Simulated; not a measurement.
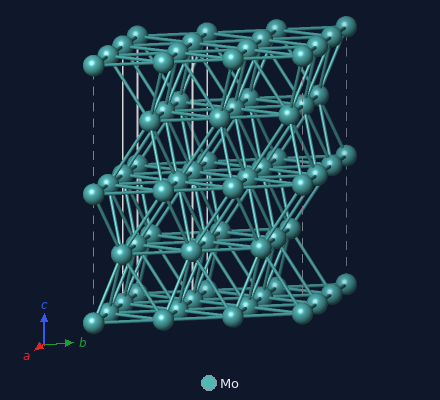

Mo (P6_3/mmc, No. 194): coordinates from a relaxation with DFT r2SCAN, scalar-relativistic, plane waves, PAW; the starting structure was generated, so it need not be a known form of this composition.

Space group P6_3/mmc (No. 194). a = 2.749 Å, b = 2.749 Å, c = 9.734 Å, α = 90.00°, β = 90.00°, γ = 120.00°
```json
{"atom": "Mo", "site": "2a", "symmetry": "-3m.", "x": "0.0000", "y": "0.0000", "z": "0.0000"}
{"atom": "Mo", "site": "2d", "symmetry": "-6m2", "x": "0.3333", "y": "0.6667", "z": "0.7500"}
```

> What will a HAADF-like image along [101] show? The image is simulated as a sum over atoms of Z^1.7, blurred by a 0.50 Å probe (no channelling). The speckle of an amorphous layer was added.

The columns repeat on a centred rectangular net of 2.65 × 4.76 Å (plane group c2mm). All columns are alike (Mo). The shortest distance between visible columns is 0.79 Å in projection. Along the beam the structure repeats every 10.11 Å (by the cell; the image doesn't show it).

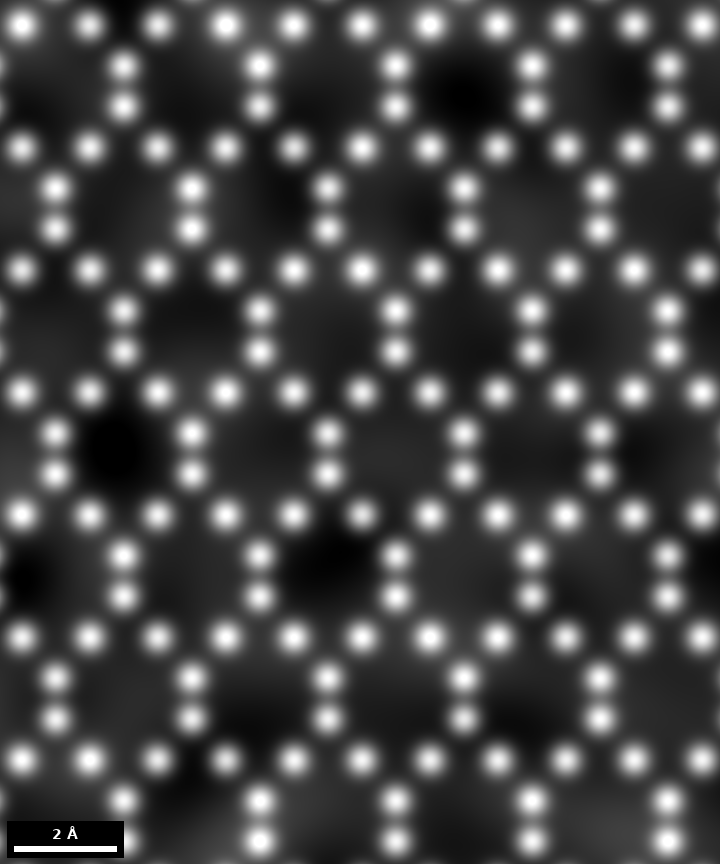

The simulated image.

Time and hardware: the r2SCAN cell relaxation behind this (4 atoms in its input) needed 90 s of wall time on one thread (processor not recorded). The program was a development build.
